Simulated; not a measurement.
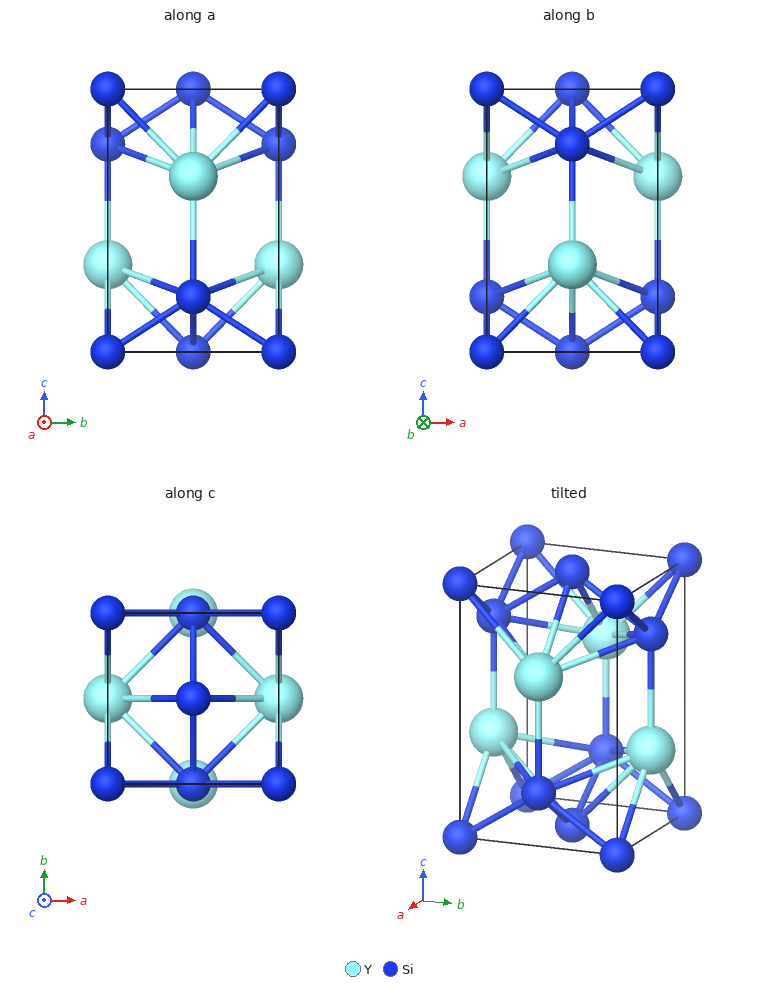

Drawn in the ball-and-stick manner and seen along the a axis, along the b axis, along the c axis and slightly off an axis. The frame is the conventional unit cell; atoms at its boundary are shown with their periodic copies.

Lattice parameters: a = 4.234 Å, b = 4.234 Å, c = 6.510 Å, α = 90.00°, β = 90.00°, γ = 90.00°. Put a along x and b in the xy plane.

> Give the atomic positions as a POSCAR file, with free fractional coordinates to two decimals.

```
Y Si
1.0
     4.234    0.000    0.000
     0.000    4.234    0.000
     0.000    0.000    6.510
Y Si
2 4
Direct
  0.00 0.50 0.67
  0.50 0.00 0.33
  0.00 0.00 0.00
  0.50 0.50 0.00
  0.00 0.50 0.21
  0.50 0.00 0.79
```

The cell started as a structure type filled with these elements by a generator (whether the compound takes this form wasn't checked). Earlier steps of the study may have refined or changed the cell and positions. An electronic-structure calculation with the program was run on it.

The PBE single point behind this (6 atoms in its input) needed 5.2 s (wall time) on one thread of Intel Xeon 6975P-C (Granite Rapids), with a peak memory of 0.4 GiB. The host was shared, so the time is rough. The program was a development build.
